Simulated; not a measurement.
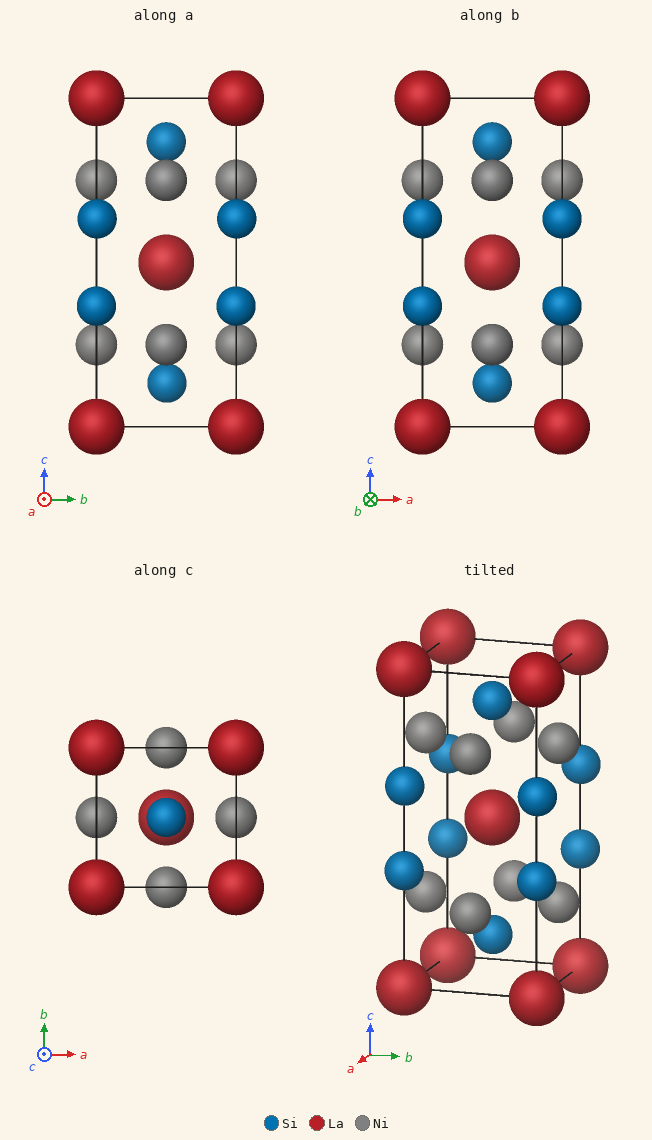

Crystal structure, spheres-only style, seen along the a axis, along the b axis, along the c axis and slightly off an axis. The wireframe shows the drawn cell (a repeat of the simulation cell).

Lattice parameters: a = 4.119 Å, b = 4.119 Å, c = 9.690 Å, α = 90.00°, β = 90.00°, γ = 90.00°. Put a along x and b in the xy plane.

Reconstruct the structure as a POSCAR file, with free fractional coordinates to two decimals.

```
Si La Ni
1.0
     4.119    0.000    0.000
     0.000    4.119    0.000
     0.000    0.000    9.690
Si La Ni
4 2 4
Direct
  0.00 0.00 0.37
  0.00 0.00 0.63
  0.50 0.50 0.13
  0.50 0.50 0.87
  0.00 0.00 0.00
  0.50 0.50 0.50
  0.00 0.50 0.25
  0.50 0.00 0.25
  0.50 0.00 0.75
  0.00 0.50 0.75
```

The structure comes from a structure type known for this compound. The cell was then strained or its atoms displaced on purpose. It was run through an electronic-structure code as a DFT input.

The PBE single point behind this (5 atoms in its input) took 63 s (wall time) on 4 threads of Arm Neoverse V1, with a peak memory of 1.3 GiB. The host was shared, so the time is rough. The program was a development build.
